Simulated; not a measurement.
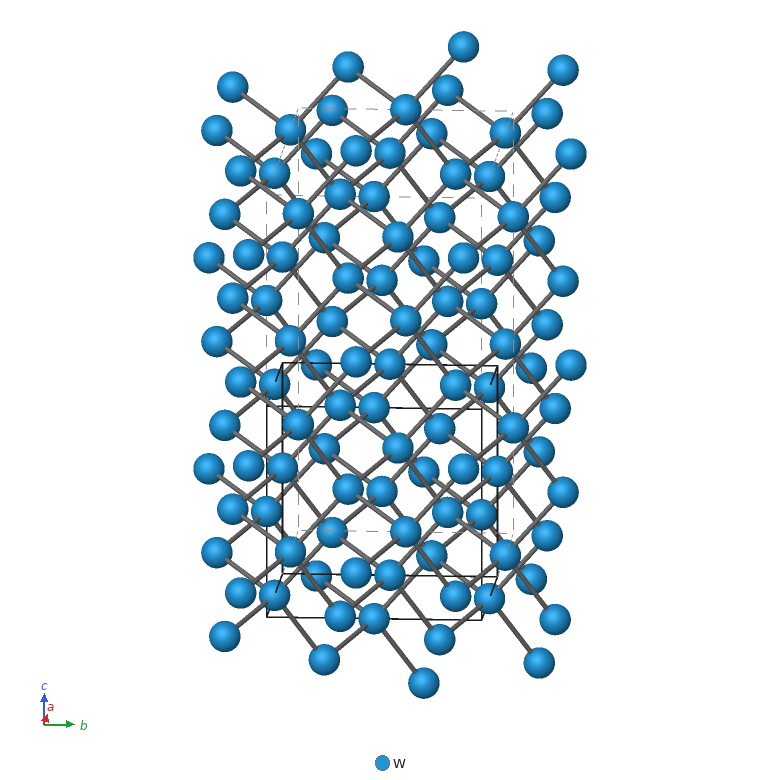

System W (space group Fd-3m, No. 227); source of the atomic positions: the geometry relaxed with DFT PBEsol, scalar-relativistic, plane waves, PAW; the starting structure was generated, so it need not be a known form of this composition.

Bonds are taken as W–W below 2.8 Å; no other contact counts. The graph is simplified in the usual way: terminal and isolated atoms are pruned, two-connected atoms become edges.

**What kind of net remains, and which atoms are its nodes?**

A uninodal 4-connected, three-periodic net: W is a 4-connected node.

**Does the net have a name?**

It is the dia net, known from diamond, zinc blende and cristobalite.

**Is the net interpenetrated?**

It is a single net, without interpenetration.

**Give the point symbol of each node (shortest cycle at each angle).**

W: 6^6.

**Give the first four terms of the coordination sequence (nodes one, two, three … edges away).**

W: 4, 12, 24, 42.

Run time: the PBEsol cell relaxation behind this (2 atoms in its input) took 28 s of wall time on one thread (processor not recorded). The program was a development build.
